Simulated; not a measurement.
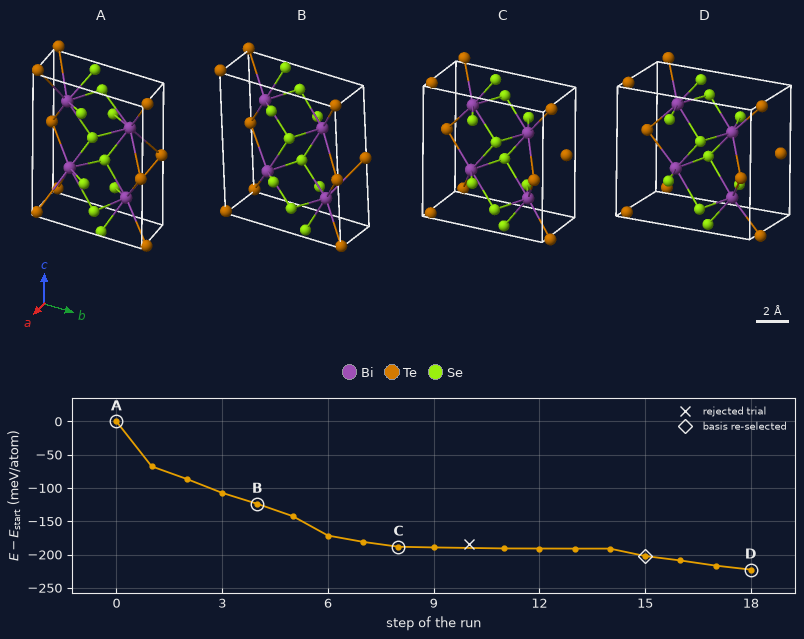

Frames of a relaxation of a crystal of Bi$_{2}$TeSe$_{2}$ (built on the Bi2SeO2-139 type type), marked on the history of the run. A ball-and-stick model of the cell of the calculation, reduced to other axes, seen slightly off an axis. Lengths and directions refer to the drawn axes.

Case: shaken.

These are results of DFT, PBEsol, plane waves, PAW, not measurements. Set-up: plane-wave cutoff 420 eV; k-point mesh 6 × 6 × 6; occupations fermi dirac; smearing width 0.05 eV; no spin polarisation; cell and atoms relaxed; force threshold 0.01 eV/Å; at most 120 steps.

Q: Describe the path.

A: The run was cut off at its time limit before it had confirmed the relaxation, so the last structure need not be the relaxed one. Over 16 accepted moves (18 points after the start) the energy falls by 222 meV per atom. Largest force component: 1.4 eV/Å at the start, 0.12 eV/Å at the end. Pressure: 0.86 GPa at the start and 0.16 GPa at the end. The line search rejected the trial step at point 10 of the run, counted from 0. The SCF was repeated once at an unchanged geometry on a basis and grid sized afresh for the cell, which shifted the energy by 11.1 meV per atom at most. The atom that moves furthest relative to the cell is a Bi atom (1.16 Å roughly along [−3 1 0]). By element the largest moves are Bi 1.16 Å, Se 0.56 Å, Te 0.49 Å. Cell: a 4.737 → 5.637 Å (+19.0 %), b 7.318 → 8.894 Å (+21.5 %), c 9.401 → 8.639 Å (−8.1 %), α 108.4° → 103.7°, β 91.4° → 89.5°, γ 107.8° → 127.6°. Volume +12.5 %. Near-neighbour distances that change, for instance: Bi–Bi 3.075 → 5.112 Å, Bi–Te 3.592 → 4.668 Å, Bi–Te 3.559 → 4.620 Å, Bi–Te 3.573 → 4.593 Å. Among the angles between lasting bonds that change: Se–Bi–Se 103.2° → 142.0°, Bi–Se–Bi 103.2° → 142.0°, Se–Bi–Te 138.3° → 175.3°. The space group stays P1 (No. 1). From step 0 to 4: a Bi atom moves most (0.63 Å), volume +2.2 %, energy −124 meV per atom. From step 4 to 8: a Te atom moves most (0.54 Å), volume +2.8 %, energy −64.4 meV per atom. From step 8 to 18: Bi atoms move most (0.27 Å), volume +7.1 %, energy −34.3 meV per atom.

Cost: the PBEsol relaxation behind this (10 atoms in its input) was stopped at its time limit after 25 min of wall time on 2 threads of Intel Xeon 6975P-C (Granite Rapids), with a peak memory of 1.9 GiB. The command was `dft run input.yaml --threads 2 --pin off --max-ram 2211MiB --backend cpu --events-out ev --progress --plain --runs-dir out`. The host was shared, and the program was a development build.
